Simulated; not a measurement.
The calculation's input:

```
crystal:
  lattice:
    - [4.2299569762, 0.0, 0.0]
    - [0.0, 4.2299569762, 0.0]
    - [0.0, 0.0, 4.2299569762]
  atoms:
    - { symbol: La, position: [0.5, 0.5, 0.5] }
    - { symbol: Pd, position: [0.5, 0.0, 0.0] }
    - { symbol: Pd, position: [0.0, 0.5, 0.0] }
    - { symbol: Pd, position: [0.0, 0.0, 0.5] }
basis:
  ecutwfc: 500
kpoints:
  mp_grid: { grid: [8, 8, 8] }
  band_path:
    path:
      - [[0.0, 0.0, 0.0], [0.0, 0.5, 0.0], [0.5, 0.5, 0.0], [0.0, 0.0, 0.0], [0.5, 0.5, 0.5], [0.0, 0.5, 0.0]]
      - [[0.5, 0.5, 0.5], [0.5, 0.5, 0.0]]
    npoints: 14
hamiltonian:
  xc: r2scan
scf:
  occupations: { method: gaussian, width: 0.1 }
  n_extra_bands: 10
output:
  forces: true
  stress: true
  eigenvalues: true
  populations: true
  dos: { projected: true, de: 0.02, nscf_kmesh: { grid: [10, 10, 10] } }
  bader: true
  write_density: true
  write_potential: true
  elf: true
  volumetric_format: npy
```

Run with:

```sh
dft run input.yaml --threads 1 --pin off --max-ram 2560MiB --backend cpu --events-out ev --progress --plain --runs-dir out
```

Below, planes, directions and counts refer to the conventional cell (a = 4.23 Å, b = 4.23 Å, c = 4.23 Å, α = 90.00°, β = 90.00°, γ = 90.00°).

Space group Pm-3m; a generated structure, not necessarily the stable one; computed pressure about −2 GPa in this cell; computed without spin polarisation.

These are results of an electronic-structure code, DFT r2SCAN, scalar-relativistic, plane waves, PAW, not measurements.

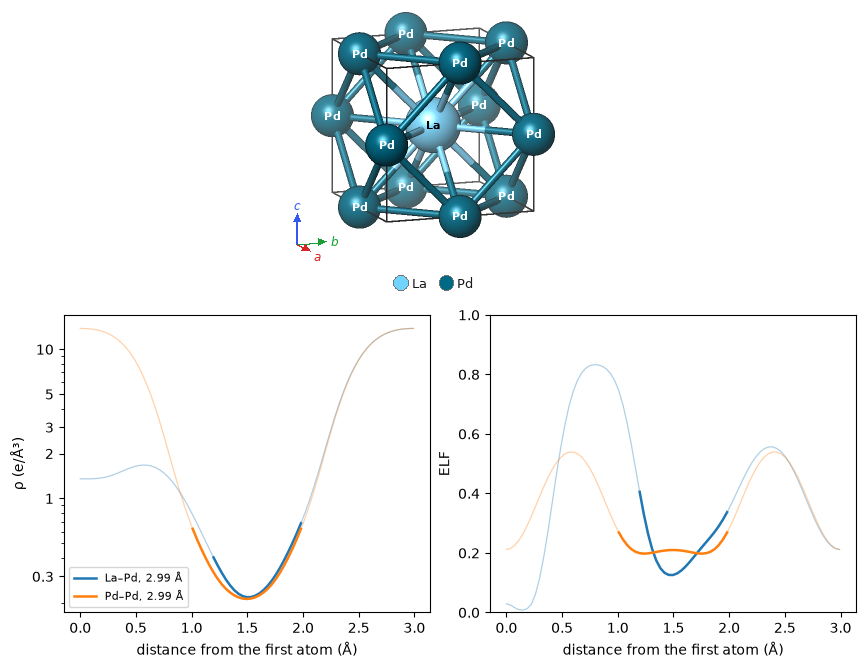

LaPd₃. Valence charge density (pseudo) and ELF along straight lines between neighbouring atoms. Thin, pale parts lie inside the atomic spheres. The structure is drawn too.

In a PAW calculation such maps are meaningful between the atoms, not at the nuclei.

What can be read from the curves?

La–Pd (2.99 Å): the density is about 0.22 e/Å³ at the midpoint; the ELF is about 0.15 at the midpoint: no localised pair shows between them.
Pd–Pd (2.99 Å): ρ at the midpoint is about 0.21 e/Å³; the ELF is about 0.20 at the midpoint (no localised pair shows between them).

Run time: the r2SCAN single point behind this (4 atoms in its input) took 48 s of wall time on one thread of Intel Xeon at 2.7 GHz, with a peak memory of 0.6 GiB. The host was shared, and the program was a development build.
